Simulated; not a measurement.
**Run report: Se, single-point calculation**

The run: single-point calculation of Se (2 atoms in the cell). Method and program: DFT, PBE, all-electron datasets made for the crystal, no spin polarisation.

Some settings of this run were made unusual or wrong on purpose. Figures and captions count atoms from 1; the log counts them from 0 in places.

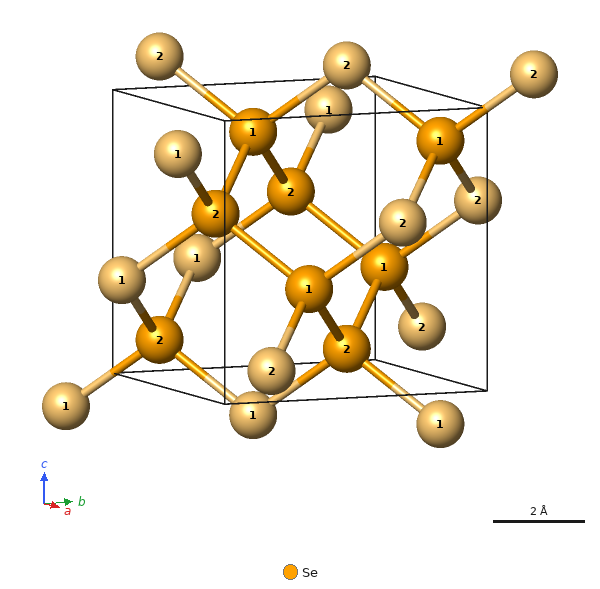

Fig. 1: The input geometry (ball-and-stick view of the cell 4 times as large as that of the calculation, set on its symmetry axes, seen slightly off an axis; neighbours outside the cell are drawn fainter; atoms are numbered from 1 in the order of the input). Near neighbours in the crystal (not all of them lie inside the picture): Se has 4 Se at 2.74 Å.

The input:
```yaml
crystal:
  lattice:
    - [0.0, 3.1656978221, 3.1656978221]
    - [3.1656978221, 0.0, 3.1656978221]
    - [3.1656978221, 3.1656978221, 0.0]
  atoms:
    - { symbol: Se, position: [-0.125, -0.125, -0.125] }
    - { symbol: Se, position: [0.125, 0.125, 0.125] }
kpoints:
  mp_grid: { grid: [11, 11, 11] }
scf:
  occupations: { method: fermi_dirac, width: 0.1 }
  convergence: { dr2_threshold: 1.0e-14 }
  max_iter: 75
hamiltonian:
  xc: pbe
  pseudopotentials: { kind: all_electron, datasets: crystal }
output:
  forces: true
  stress: true
  eigenvalues: true
```

Run on 1 thread of Arm Neoverse V2, 24 GiB of memory available, shared host.

Run as:
```bash
dft run input.yaml --threads 1 --pin off --max-ram 2048MiB --backend cpu --events-out ev --progress --plain --runs-dir out
```

Output:
```
hamiltonian.pseudopotentials.datasets: crystal makes datasets for this crystal and solves the spheres of its atoms anew in each pass: cutoff 160.0 eV, the density's 800.0 eV; recipe 7e18f0a6f8f4.33, for an error of 0.50 meV an atom under PBE, 1.0 meV for the cell; an energy difference from a run of another recipe may be off by several times the error for the cell, under r2SCAN by more, where some 0.1 meV an atom stays at smaller errors; Se in spheres of 1.371 Å, 6 of its electrons in bands, 10 on its site; only band paths and densities of states list, in semicore columns, the levels of the semicore shells that are solved separately: 3d of Se
Engine: dft, aarch64-unknown-linux-gnu
Pseudopotentials: kind: all_electron
Pseudopotential: Se, paw, valence charge 16, recommended cutoff 160 eV (normal), crystal/all_electron/pbe/scalar/gaussian/Se, Koelling and Harmon's equation, gaussian nucleus
Functional definition: PBE
  parameter kappa = 0.804
  parameter beta = 0.06672455060314922
  exchange = pbe_x(kappa = kappa, mu = beta*pi^2/3)
  correlation = pbe_c(beta = beta)
Crystal: 2 atoms, lattice volume = 63.451 Å³
Basis set: ecut = 160 eV, 283 PW (Γ), exchange–correlation on 48×48×48 points (8 copies of the dense FFT grid, shifted against one another)
Bands: 10, of which v1, the nominal top of the filled ones, is band 6 counted from 1 (5 counted from 0)
Symmetry: 48 space group operations
Space group: Fd-3m (ITA 227), of the structure as read, at distance tolerance 4.0e-5 Å
k-points: 56 of 1331
Non-local potential: Se, projectors of the file, l = 0: 2, l = 1: 1
PAW form: soft (Blöchl's): semilocal exchange-correlation on the pseudo side does not see the compensation charge
PAW one-centre angular grid: Se, 110 points (default); XC on its mesh's 1901 points in the sphere
Initial density: superposition of atomic densities (neutral atoms: chi_scale 0, normalization atom)
Initial wavefunctions: pseudopotential atomic-orbital guess
Functional: x = pbe(κ = 0.804, μ = 0.2195149727645171), c = pbe(β = 0.06672455060314922)
iter 1 solved again at ethr=2.35e-4 eV; its pass at ethr=1.00e-1 eV (dr2=2.82e-2 eV) is discarded
SCF iter   1: F=—  HF=-132250.339491 eV  |F-HF|=—  |Δ(HF+E_count)|=         —  Δρ=8.76e-3  dr2=3.51e-2  ethr=2.35e-4  ⟨swp⟩=4.1  Hψ=3837  notcnv=0
preconditioner: auto → Kerker (q_TF=auto, 2.067 Å⁻¹)  [metal: Δε(μ)=0.015 eV  Ē_g=10.127 eV  σ=0.100 eV  W_gap=0.04  n_scr=14 (ndim 8)  ℏωp=16.1 eV  f_vac=0.008  D(μ)=1.71/eV (n_scr^D=14)]
SCF iter   2: F=—  HF=-132250.341989 eV  |F-HF|=—  |Δ(HF+E_count)|=   2.50e-3  Δρ=5.39e-3  dr2=1.43e-2  ethr=2.35e-4  ⟨swp⟩=2.0  Hψ=947  notcnv=0
iter 3 solved again at ethr=6.60e-6 eV; its pass at ethr=1.19e-4 eV (dr2=7.92e-4 eV) is discarded
SCF iter   3: F=—  HF=-132250.343718 eV  |F-HF|=—  |Δ(HF+E_count)|=   1.73e-3  Δρ=9.02e-4  dr2=8.01e-4  ethr=6.60e-6  ⟨swp⟩=2.0  Hψ=2278  notcnv=0
SCF iter   4: F=—  HF=-132250.343742 eV  |F-HF|=—  |Δ(HF+E_count)|=   2.48e-5  Δρ=4.60e-4  dr2=2.63e-4  ethr=6.60e-6  ⟨swp⟩=2.0  Hψ=947  notcnv=0
SCF iter   5: F=—  HF=-132250.343829 eV  |F-HF|=—  |Δ(HF+E_count)|=   8.68e-5  Δρ=1.15e-4  dr2=1.59e-5  ethr=2.19e-6  ⟨swp⟩=2.1  Hψ=950  notcnv=0
SCF iter   6: F=—  HF=-132250.343867 eV  |F-HF|=—  |Δ(HF+E_count)|=   3.83e-5  Δρ=2.41e-5  dr2=3.09e-7  ethr=1.33e-7  ⟨swp⟩=3.0  Hψ=1618  notcnv=0
SCF iter   7: F=—  HF=-132250.343869 eV  |F-HF|=—  |Δ(HF+E_count)|=   1.24e-6  Δρ=6.18e-6  dr2=3.28e-8  ethr=2.57e-9  ⟨swp⟩=3.0  Hψ=1183  notcnv=0
SCF iter   8: F=—  HF=-132250.343869 eV  |F-HF|=—  |Δ(HF+E_count)|=   2.04e-7  Δρ=1.91e-6  dr2=2.90e-9  ethr=2.74e-10  ⟨swp⟩=3.0  Hψ=1277  notcnv=0
SCF iter   9: F=—  HF=-132250.343869 eV  |F-HF|=—  |Δ(HF+E_count)|=   3.50e-8  Δρ=7.10e-7  dr2=1.49e-10  ethr=2.41e-11  ⟨swp⟩=3.1  Hψ=1294  notcnv=0
SCF iter  10: F=—  HF=-132250.343869 eV  |F-HF|=—  |Δ(HF+E_count)|=  9.31e-10  Δρ=1.45e-7  dr2=4.18e-12  ethr=1.24e-12  ⟨swp⟩=3.0  Hψ=1649  notcnv=0
SCF iter  11: F=—  HF=-132250.343869 eV  |F-HF|=—  |Δ(HF+E_count)|=  2.91e-11  Δρ=1.71e-8  dr2=1.23e-13  ethr=1.00e-12  ⟨swp⟩=2.1  Hψ=955  notcnv=0
SCF iter  12: F=—  HF=-132250.343869 eV  |F-HF|=—  |Δ(HF+E_count)|=  5.82e-11  Δρ=5.33e-9  dr2=2.07e-14  ethr=1.00e-12  ⟨swp⟩=2.0  Hψ=947  notcnv=0
SCF iter  13: F=—  HF=-132250.343869 eV  |F-HF|=—  |Δ(HF+E_count)|=    0.00e0  Δρ=1.46e-9  dr2=1.20e-15  ethr=1.00e-12  ⟨swp⟩=2.0  Hψ=947  notcnv=0
SCF iter  14: F=-132250.343869 eV  HF=-132250.343869 eV  |F-HF|=2.91e-11  |Δ(HF+E_count)|=  5.82e-11  Δρ=7.93e-9  dr2=8.20e-15  ethr=1.00e-12  ⟨swp⟩=2.0  Hψ=947  notcnv=0
SCF 1 converged in 14 iterations: F = -132250.343860 eV  dr2 = 8.20e-15
  Residual-converged pass: ⟨swp⟩=3.2  Hψ=1078  notcnv=0  max |occ|·‖R‖ = 9.6e-9 eV (tolerance 1.0e-8 eV)  dr2=8.24e-15  dr2_onsite=7.65e-16  max |Δocc| = 3.8e-8
  greatest PAW one-centre occupation: 0.894 electrons in one spin orbital (limit 2), on the Se atom at site 1 (counted from 0), in its partial waves of l = 0
```

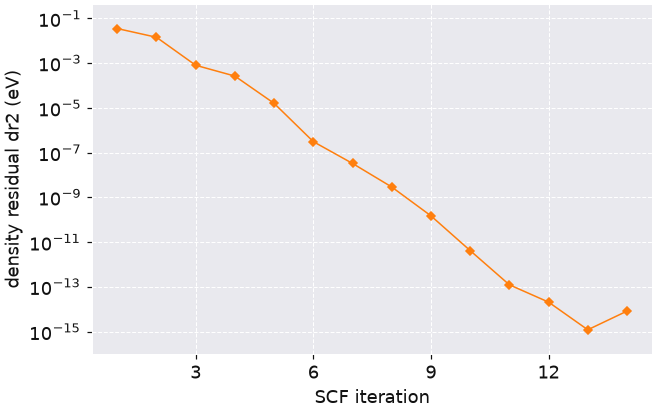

Fig. 2: Convergence of the self-consistent field: density residual dr2 against the SCF iteration. The residual comes down, with one marked jump up, by a factor of about 7, at step 14.

```
SCF converged after 14 iterations
Free energy (F): -132250.343860 eV
Harris-Foulkes:  -132250.343860 eV  (|F-HF|=2.91e-11)
Internal energy: -132250.288108 eV  (E = F + TS)
E sigma→0 (E₀):  -132250.315984 eV
Entropy (-TS):   -0.055752 eV (-27.876 meV/atom)
Past the cutoff: the bands carry plane waves up to 1.75 times it, of which those up to 1.5 times it add -0.000254 eV an atom, each by itself; the spheres take 0.000201 eV an atom off the energy for waves past 1.75 times it
By the cutoff:   a pressure is off by up to 0.006 GPa (1.2 times the spheres' own share and the shells' term, over an atom's volume, and 0.004 GPa: a bound that held against runs at twice the plane waves)
Past the cutoffs: a stress includes 0.0024 GPa for waves and charges beyond them, in addition to the slope of what the spheres take
In the spheres:  the bands' charges fall short by 1.3e-6 e at most (sound up to 1e-3), those of shells solved beside the bands by 1.6e-8 e (sound up to 5e-4)
Fermi energy:    6.088547 eV
--- Per-component energies (eV) ---
  E_band       = -4.134552
  E_kinetic    = 171.031493
  E_local      = -3752.887009  (includes V_loc(G=0)·N_el)
  E_nonlocal   = 3.075792
  E_hartree    = 1815.687346
  E_xc         = -133.100096
  E_vxc        = -168.249864  (∫ρ·V_xc dr)
  E_paw        = -139239.247371  (= ΣΔE_a)
  E_vpaw       = -11909.970448  (= ΣTr[D̂ρ^β])
  E_ewald      = -3136.339053
  E_smearing   = -0.055752  (= −TS)
  E_closure    = 12021.490790  (closes the sum)
  Σ components = -132250.343860   (vs F -132250.343860, Δ=0.00e0)
  The terms above E_closure are by the made datasets' own strengths, without shells solved beside the bands.
--- Forces (eV/Å), atoms counted from 1 ---
  atom   1  Se    -0.00000000     0.00000000    -0.00000000
  atom   2  Se     0.00000000     0.00000000     0.00000000
  max |Σ_I F_I| component: 4.63e-18 eV/Å
--- Stress (GPa, compression-positive) ---
        0.029801      -0.000000       0.000000
       -0.000000       0.029801      -0.000000
        0.000000      -0.000000       0.029801
  P = ⅓ Tr σ = 0.0298 GPa (0.298 kbar)
  It holds what live shells' own plane waves past their cutoff add
--- Band table (eV; the first three rows and the last of 56) ---
  k-point 0: bands = ["-9.1471", "-4.1692", "2.7063", "2.7063", "2.7063", "5.3460", "5.3460", "5.3460", "10.5068"]
  k-point 1: bands = ["-9.0937", "-4.3008", "2.6313", "2.6313", "2.6701", "5.4465", "5.4575", "5.4575", "10.7747"]
  k-point 2: bands = ["-8.9387", "-4.6542", "2.4550", "2.4550", "2.5415", "5.7268", "5.7268", "5.7994", "11.4274"]
  k-point 55: bands = ["-7.3646", "-6.9521", "0.9292", "1.1963", "4.5716", "5.2354", "7.5400", "7.5596", "11.8261"]
```

Outcome:

- outcome: converged
- space group (tolerance 0.01 Å): Fd-3m (227)
- electrons in bands: 12
- free energy: −132250.3439 eV
- Fermi energy: 6.089 eV
- pressure: 0.03 GPa
- largest force (length of the vector): under 0.001 eV/Å
- wall time: 4.1 s
- peak memory: 0.33 GiB

Notes:

A setting was made wrong on purpose: an extremely tight threshold (`scf.convergence.dr2_threshold`). The threshold was met all the same, at the cost of more iterations.
